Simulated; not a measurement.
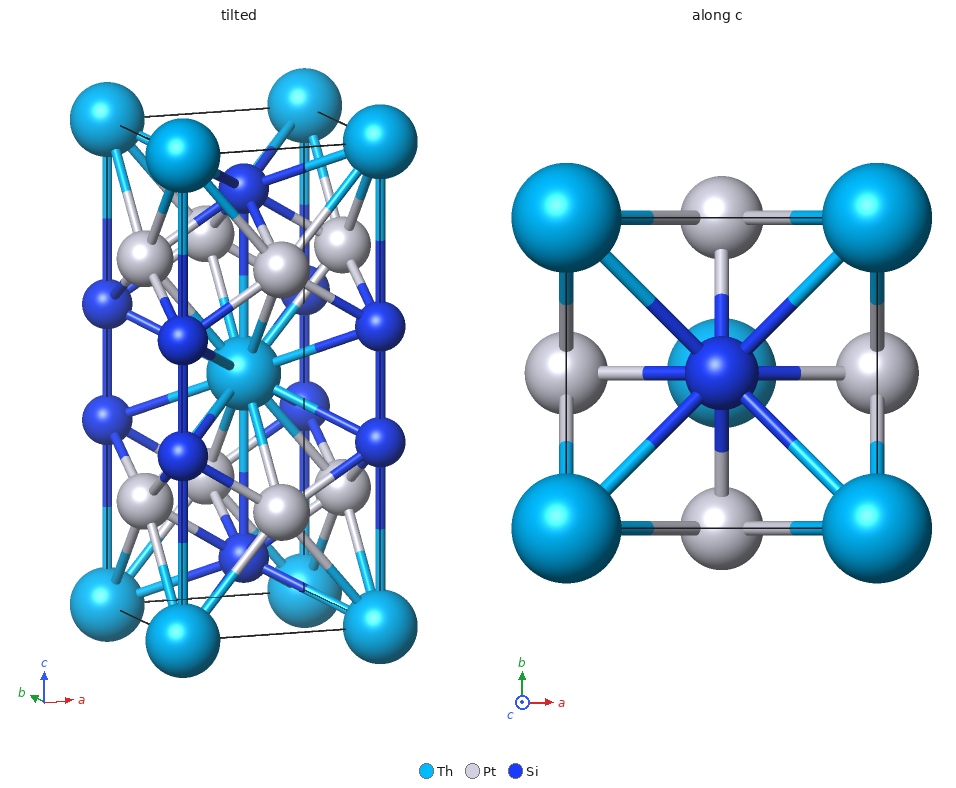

Figure: ball-and-stick view slightly off an axis and along the c axis. Lines trace the edges of the conventional unit cell. Cell: a = 4.27 Å, b = 4.27 Å, c = 9.96 Å, α = 90.00°, β = 90.00°, γ = 90.00°.

Origin of the cell: a structure type known for this compound. Earlier steps of the study may have refined or changed the cell and positions. The program was used for an electronic-structure calculation on it.

> Describe the crystal.

The stoichiometry is ThSi2Pt2. It belongs to space group I4/mmm (No. 139) and has a body-centred tetragonal lattice. Type of structure: ThCr₂Si₂ type. Atoms per cell: 10 (2 Th, 4 Si, 4 Pt). Every Th atom has ten Si and eight Pt (about 3.2 to 3.8 Å to Si, 3.3 Å to Pt) as neighbours. Around each Si lie five Th, four Pt and one Si (about 3.2 to 3.8 Å to Th, 2.5 Å to Pt, 2.4 Å to Si). The bonds build a three-dimensional framework.

Theory: DFT PBE, scalar-relativistic, plane waves, PAW. Numerical settings: 420 eV cutoff, k-points about 0.21 Å⁻¹ apart, Gaussian smearing of 0.05 eV, no spin polarisation.

> Metal, semiconductor or insulator?

A metal: bands cross the Fermi level.

> Predict the Bader charges.

Th +1.83 e; Si +0.27 e; Pt -1.19 e.

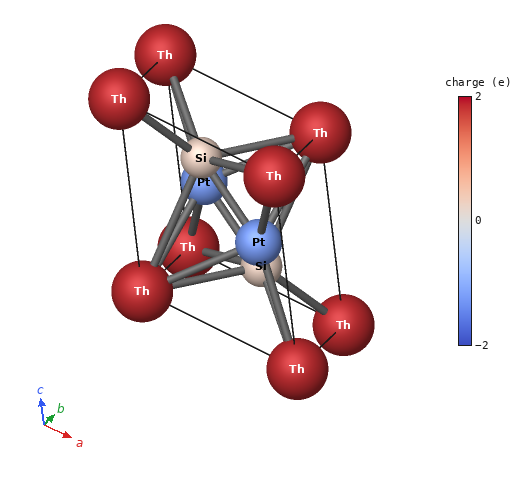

The atoms coloured by those charges. The run's cell of 5 atoms is drawn in a reduced setting, so axes and origin can differ from the first picture.

> Is the structure in equilibrium?

Yes. All forces vanish to within 0.01 eV/Å. The pressure is 0.0 GPa, close to zero.

The PBE single point behind this (5 atoms in its input) took 39 s of wall time on 4 threads of Arm Neoverse V1, with a peak memory of 0.97 GiB. Command: `dft run input.yaml --threads 4 --pin off --max-ram 8192MiB --backend cpu --events-out ev --progress --plain --runs-dir out`. The host was shared with other jobs. The program was a development build.
